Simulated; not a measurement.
**Band-structure calculation of KCaCl3 (part 2 of 2)**

The same run, continued: KCaCl3 (5 atoms in the cell); DFT, r2SCAN+rVV10, plane waves, PAW, no spin polarisation; cutoff 500 eV, 6×6×6 k-mesh, Fermi–Dirac smearing of 0.03 eV. The structure was built on a prototype by a generator; it need not be a known phase. The geometry comes from this level: r2scan-rvv10.

## File rho_z.tsv
```
# z_ang	rho[e/angstrom^3]
# format = dft-planar-average/11
# lattice	3.745012257	2.162183833	3.120817709
# lattice	-3.745012257	2.162183833	3.120817709
# lattice	0.000000000	-4.324367671	3.120817706
# sites	5
# site	19	0.000000000	-0.000000005	9.563980235
# site	20	0.000000000	-0.000000002	4.441372409
# site	17	1.910644078	1.103110870	5.922040891
# site	17	-1.910644078	1.103110870	5.922040891
# site	17	0.000000000	-2.206221749	5.922040889
0.000000	4.073028e-1
0.118509	4.112214e-1
0.237017	3.955403e-1
0.355526	3.579310e-1
0.474034	3.019999e-1
0.592543	2.378631e-1
0.711051	1.772911e-1
0.829560	1.285063e-1
0.948068	9.485727e-2
1.066577	7.605483e-2
1.185085	7.034984e-2
1.303594	7.647318e-2
1.422103	9.463479e-2
1.540611	1.267848e-1
1.659120	1.761674e-1
1.777628	2.455324e-1
1.896137	3.323320e-1
2.014645	4.251230e-1
2.133154	5.080381e-1
2.251662	5.696597e-1
2.370171	6.075992e-1
2.488680	6.249097e-1
2.607188	6.220026e-1
2.725697	5.930695e-1
2.844205	5.320128e-1
2.962714	4.422948e-1
3.081222	3.398272e-1
3.199731	2.448170e-1
3.318239	1.700048e-1
3.436748	1.172423e-1
3.555256	8.266345e-2
3.673765	6.146820e-2
3.792274	4.989653e-2
3.910782	4.567515e-2
4.029291	4.773800e-2
4.147799	5.605345e-2
4.266308	7.143797e-2
4.384816	9.527446e-2
4.503325	1.289109e-1
4.621833	1.718967e-1
4.740342	2.207132e-1
4.858850	2.704380e-1
4.977359	3.169029e-1
5.095868	3.569860e-1
5.214376	3.880402e-1
```

## File v_z.tsv
```
# z_ang	v_es[eV]	v_tot[eV]
# format = dft-planar-average/11
# xc	r2scan
# density_cutoff_ev	2500
# datasets	K=:simpson_from_first_knot:soft:shift=0	Ca=:simpson_from_first_knot:soft:shift=0	Cl=:simpson_from_first_knot:soft:shift=0
# lattice	3.745012257	2.162183833	3.120817709
# lattice	-3.745012257	2.162183833	3.120817709
# lattice	0.000000000	-4.324367671	3.120817706
# sites	5
# site	19	0.000000000	-0.000000005	9.563980235
# site	20	0.000000000	-0.000000002	4.441372409
# site	17	1.910644078	1.103110870	5.922040891
# site	17	-1.910644078	1.103110870	5.922040891
# site	17	0.000000000	-2.206221749	5.922040889
0.000000	-5.553167e-1	-9.847394e0
0.118509	-3.110983e-1	-9.539176e0
0.237017	2.616364e-1	-8.778716e0
0.355526	1.120304e0	-7.593095e0
0.474034	2.178688e0	-6.105457e0
0.592543	3.296113e0	-4.450399e0
0.711051	4.302054e0	-2.864706e0
0.829560	5.094151e0	-1.546031e0
0.948068	5.656409e0	-5.972073e-1
1.066577	5.978056e0	-1.448963e-2
1.185085	6.075274e0	8.843076e-2
1.303594	5.982477e0	-3.393710e-1
1.422103	5.691688e0	-1.113439e0
1.540611	5.150939e0	-2.189531e0
1.659120	4.204854e0	-3.820409e0
1.777628	2.740096e0	-6.135980e0
1.896137	9.073330e-1	-8.839159e0
2.014645	-1.016329e0	-1.157965e1
2.133154	-2.770521e0	-1.402530e1
2.251662	-4.164084e0	-1.593687e1
2.370171	-5.060619e0	-1.713494e1
2.488680	-5.367734e0	-1.754218e1
2.607188	-5.048336e0	-1.712214e1
2.725697	-4.131529e0	-1.589645e1
2.844205	-2.697006e0	-1.392386e1
2.962714	-8.759805e-1	-1.137743e1
3.081222	1.118789e0	-8.532609e0
3.199731	2.991551e0	-5.769040e0
3.318239	4.456337e0	-3.392923e0
3.436748	5.433837e0	-1.593145e0
3.555256	6.065252e0	-3.883412e-1
3.673765	6.466689e0	5.012979e-1
3.792274	6.708054e0	1.255310e0
3.910782	6.820678e0	1.730792e0
4.029291	6.816626e0	1.790979e0
4.147799	6.689142e0	1.545092e0
4.266308	6.417064e0	9.350366e-1
4.384816	5.930504e0	-4.796320e-2
4.503325	5.161576e0	-1.338208e0
4.621833	4.140969e0	-2.921353e0
4.740342	2.979057e0	-4.653391e0
4.858850	1.817486e0	-6.349259e0
4.977359	7.922553e-1	-7.826276e0
5.095868	1.233951e-2	-8.950611e0
5.214376	-4.478028e-1	-9.650467e0
```

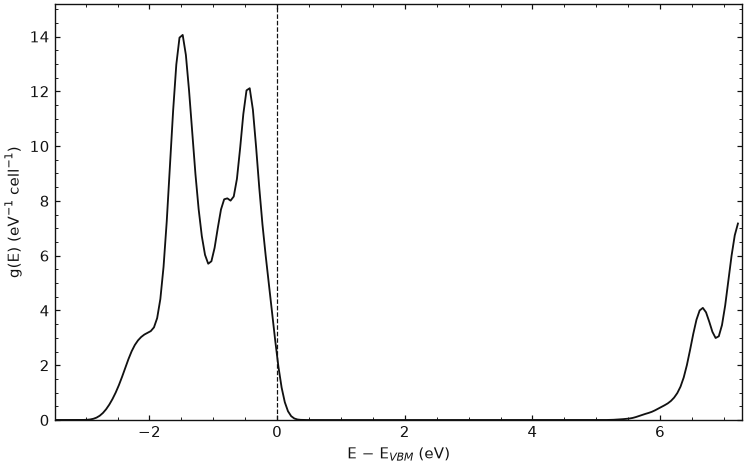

**Figure 1.** Density of states (the curve is built from the levels of the k mesh with Gaussians 0.3 eV wide, which also blur the band edges), with energies from the valence-band top. There is a gap of 5.47 eV on the k-point mesh. Small ripples come from the finite k-point mesh.

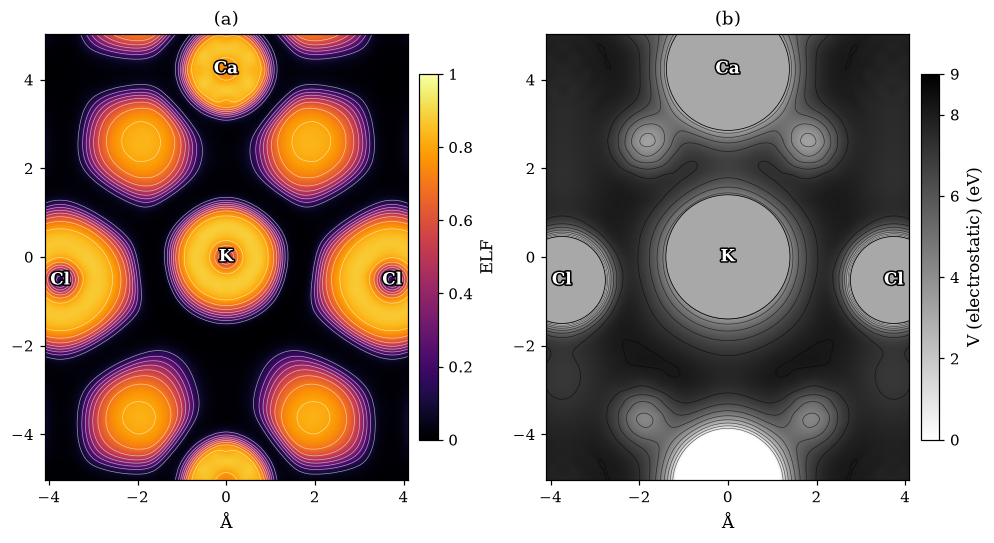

**Figure 2.** (a) electron localisation function; (b) electrostatic potential energy of an electron on the (100) plane of the conventional cell. Grey discs, where drawn, cover atomic cores. The section cuts through K, Ca and Cl sites. The strong features right at K and Ca lie inside the PAW spheres (semicore, d or f shells) and say nothing about bonding. Outside the cores the potential energy rises away from the atoms and is highest about 1.7 Å from the nearest atoms; outside the discs it spans about 8 eV, and its zero is arbitrary. The fields are those of the smooth PAW valence density.

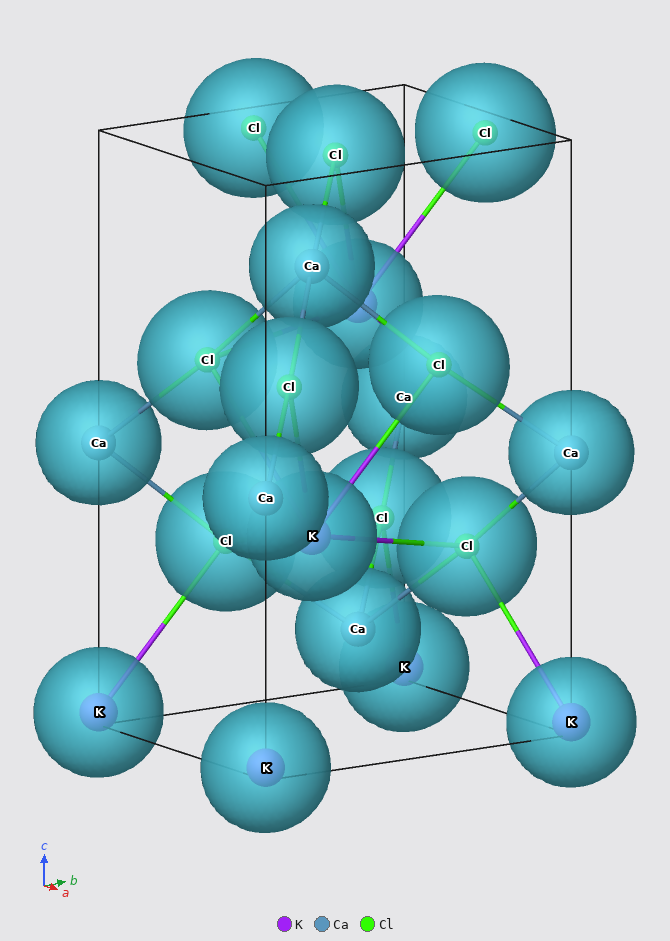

**Figure 3.** Isosurface of the valence charge density (pseudo) at 0.4 e/Å³ (cyan), seen slightly off an axis. Sticks mark near contacts. The outline is the cell set on symmetry axes. At this value the density breaks into separate islands; it holds about 75 % of the electrons treated as valence (semicore included). It is pinched off along the Ca–Cl (2.66 Å), K–Cl (3.35 Å) and K–Cl (3.78 Å) contacts. On the grid the lowest density along these lines, outside the cores, is 0.22 e/Å³ (Ca–Cl, 2.66 Å), 0.05 e/Å³ (K–Cl, 3.35 Å) and 0.02 e/Å³ (K–Cl, 3.78 Å).

This output came from the following input.

## Input
```yaml
crystal:
  lattice:
    - [3.7450122572, 2.1621838331, 3.1208177092]
    - [-3.7450122572, 2.1621838331, 3.1208177092]
    - [0.0, -4.3243676713, 3.1208177057]
  atoms:
    - { symbol: K, position: [1.0215250328, 1.0215250328, 1.0215250328] }
    - { symbol: Ca, position: [0.4743812706, 0.4743812706, 0.4743812706] }
    - { symbol: Cl, position: [0.9726533421, 0.4624696773, 0.4624696773] }
    - { symbol: Cl, position: [0.4624696773, 0.9726533421, 0.4624696773] }
    - { symbol: Cl, position: [0.4624696773, 0.4624696773, 0.9726533421] }
kpoints:
  mp_grid: { grid: [6, 6, 6] }
  band_path:
    path:
      - [0.0, 0.0, 0.0]
      - [0.5, 0.5, 0.5]
      - [0.5133280343, 0.4866719657, 0.5]
      - [0.5, -0.4866719657, 0.4866719657]
      - [0.5, 0.0, 0.0]
      - [0.4933359829, -0.4933359829, 0.0]
      - [0.5066640171, 0.0, 0.4933359829]
      - [0.5, 0.0, 0.5]
    npoints: 1
hamiltonian:
  xc: r2scan
  dispersion: rvv10
scf:
  occupations: { method: fermi_dirac, width: 0.03 }
  n_extra_bands: 5
output:
  forces: true
  stress: true
  eigenvalues: true
  write_density: true
  write_potential: true
  elf: true
  volumetric_format: npy
```

Launch command:
```bash
dft run input.yaml --threads 2 --pin off --max-ram 2211MiB --backend cpu --events-out ev --progress --plain --runs-dir out
```

## Summary

```tsv
quantity	value
outcome	converged
space group (tolerance 0.01 Å)	R3m (160)
electrons treated	40
free energy	−6623.8664 eV
Fermi energy	3.721 eV
gap on the k-point mesh	5.47 eV
pressure	0.00 GPa
largest force (length of the vector)	0.007 eV/Å
hardware	2 threads of Arm Neoverse V2, 112 GiB of memory available, shared host
wall time	20 s (CPU time 39 s)
peak memory	0.77 GiB
```
